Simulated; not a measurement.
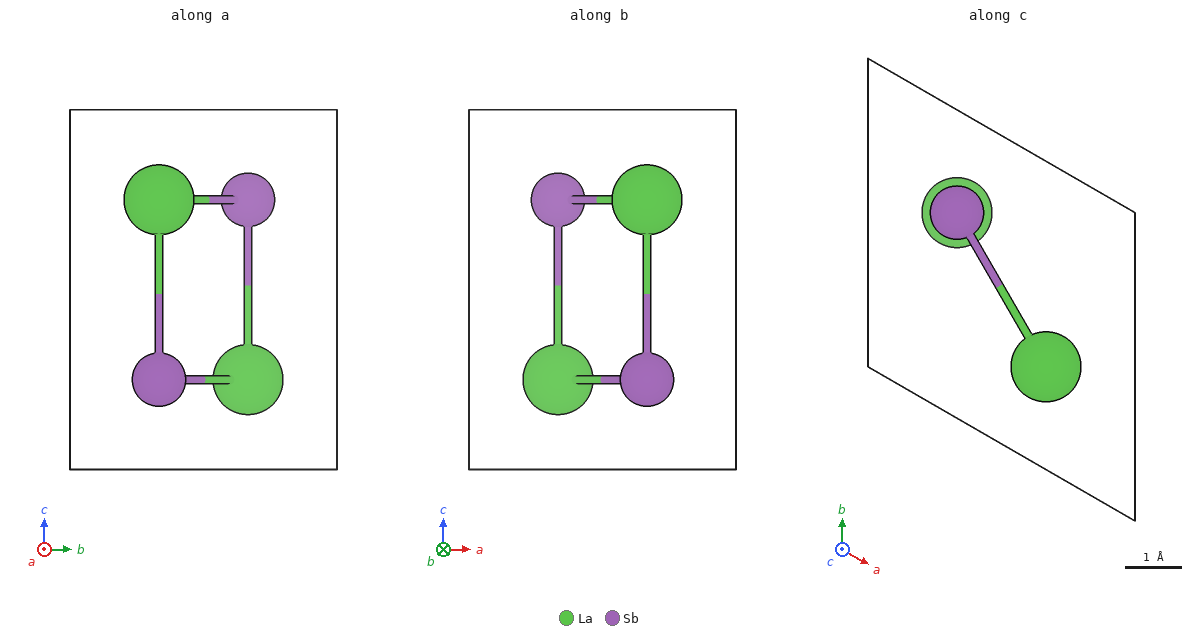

A ball-and-stick rendering, viewed along the a axis, along the b axis and along the c axis. The edges of the conventional unit cell are marked.

Lattice parameters: a = 5.5619 Å, b = 5.5619 Å, c = 6.4861 Å, α = 90.000°, β = 90.000°, γ = 120.000°.

Q: From the views, write a CIF in P1 with every atom of the cell.

A:
```cif
data_structure
_symmetry_space_group_name_H-M 'P 1'
_symmetry_Int_Tables_number 1
_cell_length_a 5.5619
_cell_length_b 5.5619
_cell_length_c 6.4861
_cell_angle_alpha 90.000
_cell_angle_beta 90.000
_cell_angle_gamma 120.000
_cell_volume 173.77
loop_
_atom_site_label
_atom_site_type_symbol
_atom_site_fract_x
_atom_site_fract_y
_atom_site_fract_z
_atom_site_occupancy
La1 La 0.6667 0.3333 0.7500 1
La2 La 0.3333 0.6667 0.2500 1
Sb1 Sb 0.6667 0.3333 0.2500 1
Sb2 Sb 0.3333 0.6667 0.7500 1
```

Source of the structure: a structure type filled with these elements by a generator (whether the compound takes this form wasn't checked). Earlier steps of the study, as a rule a relaxation of our own, may have changed the cell and positions, so they can lie some per cent off the listed ones. It was run through an electronic-structure code as a DFT input.

Timing: the LDA single point behind this (4 atoms in its input) took 6.8 s of wall time on 2 threads of Arm Neoverse V2, with a peak memory of 0.47 GiB. Launch command: `dft run input.yaml --threads 2 --pin off --max-ram 2662MiB --backend cpu --events-out ev --progress --plain --runs-dir out`. The host was shared, so the time is rough. The program was a development build.
